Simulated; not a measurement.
## What a change does: single-point calculation on FeCO$_{3}$

System: FeCO$_{3}$ (R-3c, 10 atoms in the cell).
Method of the first run: DFT with r2SCAN, PAW plane waves, no spin polarisation.

The structure is a generated one, with these elements put on the sites of a known structure type; it need not be a known phase. Text and figures count atoms from 1; the logs count them from 0 in places.

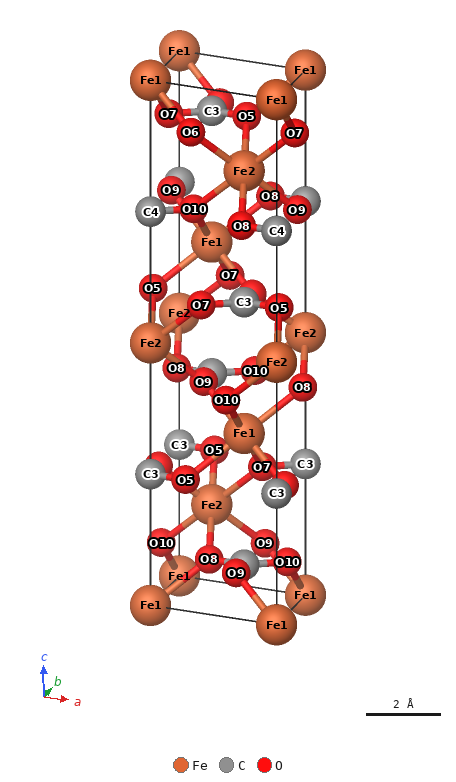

Fig. 1: The input geometry (ball-and-stick view of the cell 3 times as large as that of the calculation, set on its symmetry axes, seen slightly off an axis; atoms are numbered from 1 in the order of the input).

**Input, the first run**
```yaml
crystal:
  lattice:
    - [2.24593432, 3.89006661, 0.0]
    - [-2.24593432, 3.89006661, 0.0]
    - [0.0, -2.59337841, 4.85285687]
  atoms:
    - { symbol: Fe, position: [0.0, 0.0, 0.0] }
    - { symbol: Fe, position: [0.5, 0.5, 0.5] }
    - { symbol: C, position: [0.25, 0.25, 0.75] }
    - { symbol: C, position: [0.75, 0.75, 0.25] }
    - { symbol: O, position: [0.5276, 0.9724, 0.75] }
    - { symbol: O, position: [0.25, 0.5276, 0.75] }
    - { symbol: O, position: [0.9724, 0.25, 0.75] }
    - { symbol: O, position: [0.4724, 0.0276, 0.25] }
    - { symbol: O, position: [0.75, 0.4724, 0.25] }
    - { symbol: O, position: [0.0276, 0.75, 0.25] }
  symmetry: { tolerance: 0.0003 }
kpoints:
  mp_grid: { grid: [5, 5, 5], shift: [0, 0, 0] }
magnetization:
  spin_polarized: false
scf:
  occupations: { method: fermi_dirac, width: 0.0821 }
hamiltonian:
  pseudopotentials: { kind: paw }
  xc: r2scan
basis:
  ecutwfc: 500
output:
  forces: true
  stress: true
  eigenvalues: true
```

Launched with:
```bash
dft run input.yaml --threads 1 --pin off --max-ram 2560MiB --backend cpu --events-out ev --progress --plain --runs-dir out
```

Hardware: 1 thread of Arm Neoverse V1, 24 GiB of memory available, shared host.

**Output, shortened to warnings, some set-up lines, iterations and results (the first run)**
```
Warning: crystal.lattice misses the space group found at crystal.symmetry.tolerance 3.0e-4 in a digit that the deck types, which is why this is a warning: making the lattice exact moves one of its numbers by a whole unit of that number's last typed decimal, or more. The operation that it misses by the most changes a squared length by the fraction 2.57e-6. The run uses the lattice that is a …
Basis set: ecut = 500 eV, 2153 PW (Γ), exchange–correlation on 144×144×180 points (64 copies of the dense FFT grid, shifted against one another)
Symmetry: 12 space group operations
k-points: 19 of 125
Initial density: superposition of atomic densities (neutral atoms: chi_scale 0, normalization atom), corrected by the library's trained network
[...]
SCF iter   1: F=—  HF=-12882.435864 eV  |F-HF|=—  |Δ(HF+E_count)|=         —  Δρ=1.98e-2  dr2=1.49e-1  dr2_τ=1.45e0  ethr=1.77e-3  ⟨swp⟩=6.6  Hψ=3722  notcnv=0  defer=10
SCF iter   2: F=—  HF=-12882.802223 eV  |F-HF|=—  |Δ(HF+E_count)|=   3.66e-1  Δρ=1.15e-2  dr2=3.31e-2  dr2_τ=6.01e-3  ethr=1.96e-4  ⟨swp⟩=2.0  Hψ=1789  notcnv=0  defer=35
SCF iter   3: F=—  HF=-12882.814160 eV  |F-HF|=—  |Δ(HF+E_count)|=   1.19e-2  Δρ=5.13e-3  dr2=1.61e-2  dr2_τ=8.13e-4  ethr=4.35e-5  ⟨swp⟩=2.1  Hψ=1704  notcnv=0  defer=16
SCF iter   4: F=—  HF=-12882.810922 eV  |F-HF|=—  |Δ(HF+E_count)|=   3.24e-3  Δρ=1.54e-3  dr2=7.12e-4  dr2_τ=1.37e-4  ethr=2.12e-5  ⟨swp⟩=2.0  Hψ=1673  notcnv=0  defer=16
SCF iter   5: F=—  HF=-12882.811030 eV  |F-HF|=—  |Δ(HF+E_count)|=   1.08e-4  Δρ=3.86e-4  dr2=5.90e-5  dr2_τ=6.31e-6  ethr=9.36e-7  ⟨swp⟩=2.8  Hψ=1528  notcnv=0  defer=16
SCF iter   6: F=—  HF=-12882.811066 eV  |F-HF|=—  |Δ(HF+E_count)|=   3.54e-5  Δρ=1.08e-4  dr2=4.37e-6  dr2_τ=5.67e-7  ethr=7.76e-8  ⟨swp⟩=2.6  Hψ=1530  notcnv=0  defer=16
SCF iter   7: F=—  HF=-12882.811066 eV  |F-HF|=—  |Δ(HF+E_count)|=   3.48e-7  Δρ=4.10e-5  dr2=5.84e-7  dr2_τ=3.89e-8  ethr=5.75e-9  ⟨swp⟩=2.0  Hψ=1417  notcnv=0  defer=16
SCF iter   8: F=-12882.811066 eV  HF=-12882.811066 eV  |F-HF|=1.89e-8  |Δ(HF+E_count)|=   1.59e-7  Δρ=1.17e-5  dr2=5.30e-8  dr2_τ=3.64e-9  ethr=1.32e-10  ⟨swp⟩=11.7  Hψ=4171  …
SCF 1 converged in 8 iterations: F = -12882.811066 eV  dr2 = 5.30e-8
SCF converged after 8 iterations
Free energy (F): -12882.811066 eV
Harris-Foulkes:  -12882.811066 eV  (|F-HF|=1.89e-8)
Internal energy: -12882.811030 eV  (E = F + TS)
E sigma→0 (E₀):  -12882.811048 eV
Entropy (-TS):   -0.000036 eV (-0.004 meV/atom)
Fermi energy:    11.470983 eV
--- Per-component energies (eV) ---
  E_band       = -755.020656
  E_kinetic    = 1947.147478
  E_local      = -7551.117036  (includes V_loc(G=0)·N_el)
  E_nonlocal   = 799.617979
  E_hartree    = 2976.970961
  E_xc         = -754.477291
  E_vxc        = -1090.515469  (∫ρ·V_xc dr)
  E_paw        = -3927.272358  (= ΣΔE_a)
  E_vpaw       = -885.291352  (= ΣTr[D̂ρ^β])
  E_aug_tail   = 0.006695  (compensation charges beyond the density's cutoff)
  E_vtau       = 71.188021  (kinetic-family band-sum trace: ∫τ·v_τ [+ j·A + Jᵃ·Aᵃ] dr)
  E_ewald      = -6372.867315
  E_core_change = -0.820143  (= ΣΔE_core)
  E_smearing   = -0.000036  (= −TS)
  E_closure    = -0.000000  (closes the sum)
  Σ components = -12882.811066   (vs F -12882.811066, Δ=0.00e0)
--- Forces (eV/Å), atoms counted from 1 ---
  atom   1  Fe     0.00000000    -0.00000000     0.00000000
  atom   2  Fe     0.00000000    -0.00000000     0.00000000
  atom   3  C      0.00000000     0.00000000     0.00000000
  atom   4  C     -0.00000000     0.00000000     0.00000000
  atom   5  O      3.11977857     0.00000000     0.00000000
  atom   6  O     -1.55988928     2.70180749     0.00000019
  atom   7  O     -1.55988928    -2.70180749    -0.00000019
  atom   8  O     -3.11977857     0.00000000     0.00000000
  atom   9  O      1.55988928    -2.70180749    -0.00000019
  atom  10  O      1.55988928     2.70180749     0.00000019
  max |Σ_I F_I| component: 4.44e-16 eV/Å
--- Stress (GPa, compression-positive) ---
       16.517417      -0.000000       0.000000
        0.000000      16.517417       0.000002
        0.000000       0.000002      -7.922787
  P = ⅓ Tr σ = 8.3707 GPa (83.707 kbar)
```

The input of the second run differs as follows (lines with − go, lines with + come):
```diff
+  mixing: { algorithm: broyden, beta: 0.1, ndim: 8 }
-  ecutwfc: 500
+  ecutwfc: "250 eV"
+  write_density: true
+  write_potential: true
+  elf: true
+  volumetric_format: npy
+total_charge: -1
```

How does the second run compare with the first run?

The total energies belong to different systems, so their difference says nothing on which is more stable or more accurate. The pressure goes from 8.37 to 3.24 GPa. The largest force goes from 3.120 to 3.312 eV/Å. A charged cell is computed with a uniform neutralising background, so its energy and pressure depend on the cell and aren't those of a real crystal. The SCF takes 18 iterations against 8. The plane waves at Γ go from 2153 to 757. On the same kind of shared host the second run took about 0.6 times as long.

**Output, shortened to warnings, some set-up lines, iterations and results (the second run)**
```
Warning: crystal.lattice misses the space group found at crystal.symmetry.tolerance 3.0e-4 in a digit that the deck types, which is why this is a warning: making the lattice exact moves one of its numbers by a whole unit of that number's last typed decimal, or more. The operation that it misses by the most changes a squared length by the fraction 2.57e-6. The run uses the lattice that is a …
Warning: basis.ecutwfc = 250 eV is below the records' recommended 500 eV, and the density's cutoff is lower with it unless basis.ecutrho_ratio is high enough to keep the records' density cutoff: compare with a run at a higher cutoff
Basis set: ecut = 250 eV, 757 PW (Γ), exchange–correlation on 96×96×120 points (64 copies of the dense FFT grid, shifted against one another)
Symmetry: 12 space group operations
k-points: 19 of 125
Initial density: superposition of atomic densities (neutral atoms scaled as one to the charged cell's electrons: chi_scale 0, normalization atom), corrected by the library's trained network
[...]
SCF iter   1: F=—  HF=-12853.462209 eV  |F-HF|=—  |Δ(HF+E_count)|=         —  Δρ=1.08e-1  dr2=4.70e0  dr2_τ=1.84e0  ethr=1.77e-3  ⟨swp⟩=6.7  Hψ=3679  notcnv=0  defer=7
SCF iter   2: F=—  HF=-12853.272980 eV  |F-HF|=—  |Δ(HF+E_count)|=   1.89e-1  Δρ=8.18e-2  dr2=2.27e0  dr2_τ=2.80e-1  ethr=1.77e-3  ⟨swp⟩=2.0  Hψ=1387  notcnv=0  defer=19  …
SCF iter   3: F=—  HF=-12852.835073 eV  |F-HF|=—  |Δ(HF+E_count)|=   4.38e-1  Δρ=5.59e-2  dr2=7.91e-1  dr2_τ=1.44e-1  ethr=1.77e-3  ⟨swp⟩=2.0  Hψ=1216  notcnv=0  defer=19  …
SCF iter   4: F=—  HF=-12852.762635 eV  |F-HF|=—  |Δ(HF+E_count)|=   7.24e-2  Δρ=4.32e-2  dr2=5.22e-1  dr2_τ=8.53e-2  ethr=1.03e-3  ⟨swp⟩=2.0  Hψ=1379  notcnv=0  defer=20  …
SCF iter   5: F=—  HF=-12852.916195 eV  |F-HF|=—  |Δ(HF+E_count)|=   1.54e-1  Δρ=1.70e-2  dr2=7.61e-2  dr2_τ=1.90e-2  ethr=6.78e-4  ⟨swp⟩=2.1  Hψ=1550  notcnv=0  defer=22  …
[... 9 lines ...]
SCF iter  15: F=—  HF=-12852.955991 eV  |F-HF|=—  |Δ(HF+E_count)|=   5.37e-6  Δρ=4.14e-5  dr2=4.85e-7  dr2_τ=8.82e-8  ethr=6.07e-9  ⟨swp⟩=2.0  Hψ=1609  notcnv=0  defer=22  …
SCF iter  16: F=—  HF=-12852.955992 eV  |F-HF|=—  |Δ(HF+E_count)|=   4.50e-7  Δρ=3.84e-5  dr2=3.84e-7  dr2_τ=5.90e-8  ethr=6.30e-10  ⟨swp⟩=1.0  Hψ=917  notcnv=0  defer=22  …
SCF iter  17: F=—  HF=-12852.955992 eV  |F-HF|=—  |Δ(HF+E_count)|=   2.82e-7  Δρ=2.61e-5  dr2=2.05e-7  dr2_τ=3.66e-8  ethr=4.99e-10  ⟨swp⟩=1.0  Hψ=907  notcnv=0  defer=22  …
SCF iter  18: F=-12852.955992 eV  HF=-12852.955992 eV  |F-HF|=4.16e-8  |Δ(HF+E_count)|=   1.15e-7  Δρ=1.04e-5  dr2=4.03e-8  dr2_τ=9.32e-9  ethr=1.30e-10  ⟨swp⟩=13.8  Hψ=6158  …
SCF 1 converged in 18 iterations: F = -12852.955992 eV  dr2 = 4.03e-8
SCF converged after 18 iterations
Stability not checked: this state was not tested for a lower state beside it, because the mixer in use, unlike msr1, does not test its closes by its own steps (another_mixer; see scf.mixing.algorithm and scf.lower_state_search)
Free energy (F): -12852.955992 eV
Harris-Foulkes:  -12852.955992 eV  (|F-HF|=4.16e-8)
Internal energy: -12852.814248 eV  (E = F + TS)
E sigma→0 (E₀):  -12852.885120 eV
Entropy (-TS):   -0.141744 eV (-14.174 meV/atom)
Fermi energy:    12.883557 eV
--- Per-component energies (eV) ---
  E_band       = -727.198881
  E_kinetic    = 2034.665434
  E_local      = -7603.565823  (includes V_loc(G=0)·N_el)
  E_nonlocal   = 797.587413
  E_hartree    = 3026.066123
  E_xc         = -780.368642
  E_vxc        = -1129.351082  (∫ρ·V_xc dr)
  E_paw        = -3953.609402  (= ΣΔE_a)
  E_vpaw       = -953.303911  (= ΣTr[D̂ρ^β])
  E_aug_tail   = 0.098106  (compensation charges beyond the density's cutoff)
  E_vtau       = 74.531007  (kinetic-family band-sum trace: ∫τ·v_τ [+ j·A + Jᵃ·Aᵃ] dr)
  E_ewald      = -6372.867315
  E_core_change = -0.820143  (= ΣΔE_core)
  E_smearing   = -0.141744  (= −TS)
  E_closure    = 0.000000  (closes the sum)
  E_deformation_potential = -17.564899  (in the stress; not in F)
  Σ components = -12852.955992   (vs F -12852.955992, Δ=0.00e0)
--- Forces (eV/Å), atoms counted from 1 ---
  atom   1  Fe    -0.00000000     0.00000000     0.00000000
  atom   2  Fe     0.00000000     0.00000000    -0.00000000
  atom   3  C      0.00000000    -0.00000000     0.00000000
  atom   4  C     -0.00000000    -0.00000000     0.00000000
  atom   5  O      3.31151611    -0.00000000     0.00000000
  atom   6  O     -1.65575805     2.86785707     0.00000020
  atom   7  O     -1.65575805    -2.86785707    -0.00000020
  atom   8  O     -3.31151611     0.00000000    -0.00000000
  atom   9  O      1.65575805    -2.86785707    -0.00000020
  atom  10  O      1.65575805     2.86785707     0.00000020
  max |Σ_I F_I| component: 6.66e-16 eV/Å
--- Stress (GPa, compression-positive) ---
       11.496696       0.000000       0.000000
        0.000000      11.496696       0.000002
       -0.000000       0.000002     -13.263788
  P = ⅓ Tr σ = 3.2432 GPa (32.432 kbar)
```

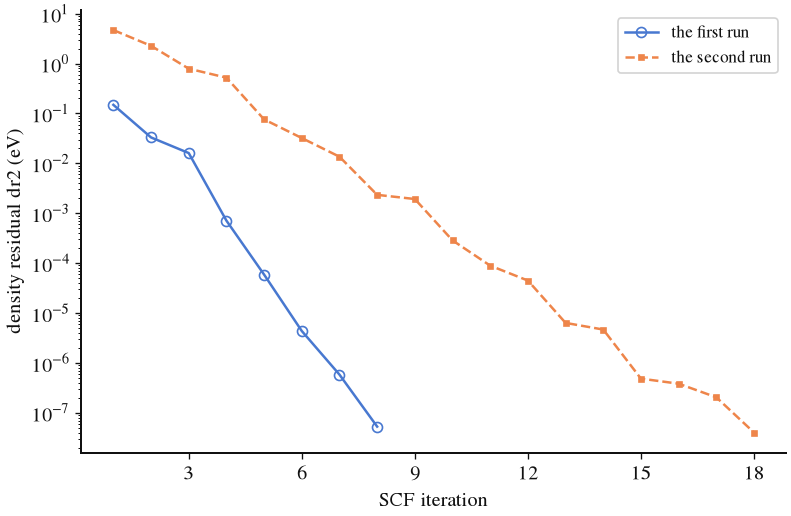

Fig. 2: Convergence of the two runs: density residual dr2 against the SCF iteration. The first run takes 8 iterations in all, and the second run takes 18.

**The two runs side by side**

| quantity | the first run | the second run |
| --- | --- | --- |
| outcome | converged | converged |
| free energy per atom (eV) | −1288.2811 | −1285.2956 |
| energy per atom, smearing taken to zero (eV) | −1288.2811 | −1285.2885 |
| pressure (GPa) | 8.37 | 3.24 |
| largest force (eV/Å) | 3.120 | 3.312 |
| SCF iterations | 8 | 18 |
| irreducible k-points | 19 | 19 |
| plane waves at Γ | 2153 | 757 |
| wall time (shared host) | 16 s | 9.4 s |

For both runs: The run has no spin polarisation, so a magnetic state may lie lower. For the first run: Warnings: the structure was made exactly symmetric. For the second run: These settings are looser than, or depart from, a standard set-up, so the numbers are not reference values for this system. Warnings: the cutoff is below the recommended one; the structure was made exactly symmetric.
